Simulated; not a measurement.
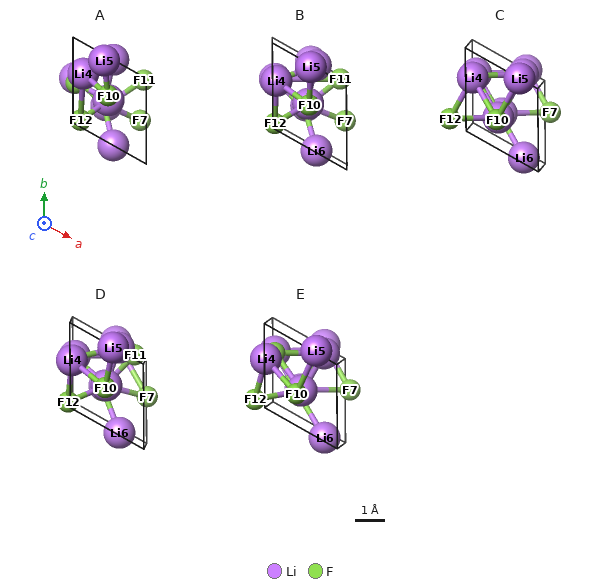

5 geometries from one relaxation of solid LiF (a generated structure, set up in P1) (coarse preliminary run), in shuffled order. A ball-and-stick model of the cell of the calculation, seen along the c axis.

The calculation used DFT PBE, scalar-relativistic, plane waves, PAW. (plane-wave cutoff 420 eV; k-point mesh 6 × 6 × 1; occupations gaussian; smearing width 0.1 eV; no spin polarisation; cell and atoms relaxed; force threshold 0.025 eV/Å; at most 60 steps)

Put them in the order of the run, from the start to the converged end.

Answer. A, B, D, E, C. They are steps 0, 2, 3, 5, 11, at +156 meV per atom, +62.5 meV per atom, +42.9 meV per atom, +11.1 meV per atom relative to the last. Over 9 accepted moves (11 points after the start) the energy falls by 156 meV per atom. Largest force component: 3.1 eV/Å at the start, 0.00036 eV/Å at the end. Pressure: 5.37 GPa at the start and −0.03 GPa at the end. At 2 points the geometry stayed and the basis and grid were re-selected for the new cell (energy shift of 1.4 meV per atom at most each time). The atom that moves furthest relative to the cell is an F atom (0.93 Å roughly along [−3 −1 0]). By element the largest moves are F 0.93 Å, Li 0.86 Å. Cell: a 2.917 → 2.877 Å (−1.4 %), b 2.964 → 2.877 Å (−2.9 %), c 14.597 → 14.094 Å (−3.4 %), α 87.7° → 90.0°, β 89.4° → 90.0°, γ 119.3° → 120.0°. Volume −8.0 %. Some distances before and after: F–Li 2.975 → 2.035 Å, F–Li 2.840 → 2.034 Å, F–Li 2.811 → 2.034 Å, F–Li 2.789 → 2.035 Å. New near contacts form: F–Li (2.62 → 2.03 Å), F–Li (2.63 → 2.03 Å), F–Li (2.69 → 2.03 Å), F–Li (2.72 → 2.03 Å). Among the angles between lasting bonds that change: F–Li–F 129.8° → 180.0°, Li–F–Li 139.1° → 90.0°, Li–F–Li 132.0° → 180.0°. The space group (tolerance 0.01 Å) goes from P1 (No. 1) to Fm-3m (No. 225). The run took 32 s on 4 threads of Arm Neoverse V1 (shared host), peak memory 0.43 GiB.
